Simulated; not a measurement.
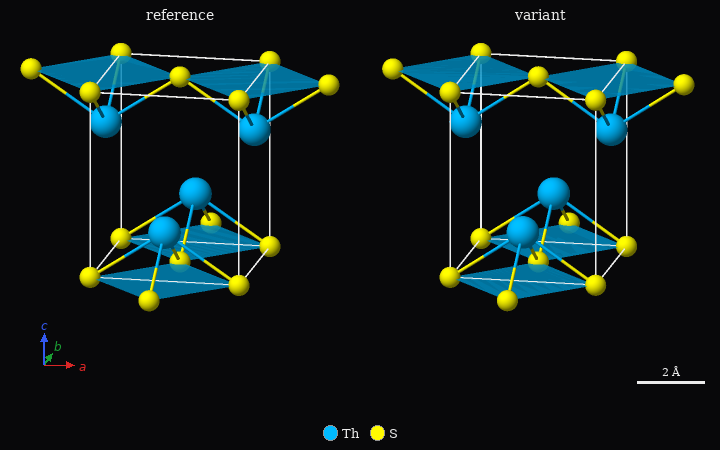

Left: a crystal of ThS (built on the PbO type). Right: the same structure after one change, at the same scale. A polyhedral model of the cell of the calculation, seen slightly off an axis.

These are results of DFT PBEsol, scalar-relativistic, plane waves, PAW, not measurements. (plane-wave cutoff 420 eV; k-point mesh 8 × 8 × 6; occupations gaussian; smearing width 0.05 eV; no spin polarisation)

> What distinguishes the right structure from the left one?

The cell is strained by −0.2 % along b, −2.2 % along a, none along the third axis (volume −2.4 %), the atoms keeping their fractional coordinates. No relaxation follows.

> How do the computed properties respond?

Some distances before and after: S–Th 2.744 → 2.704 to 2.742 Å. The space group (tolerance 0.01 Å) goes from P4/nmm (No. 129) to Pmmn (No. 59). It costs 5.2 meV per atom. The pressure goes from −0.2 to 1.6 GPa. The principal stresses (compression positive) are 2.9 GPa along a, 1.3 GPa along c, 0.6 GPa along b. The largest forces, 0.24 eV/Å, act on 2 Th atoms of the calculation's cell. It is metallic before and after.

Wall-clock times with 4 atoms in the input: PBEsol single point, 5.8 s; PBEsol fixed-volume relaxation, 15 s. They ran on 4 threads (processor not recorded). Each time covers all that its run computed. The program was a development build.
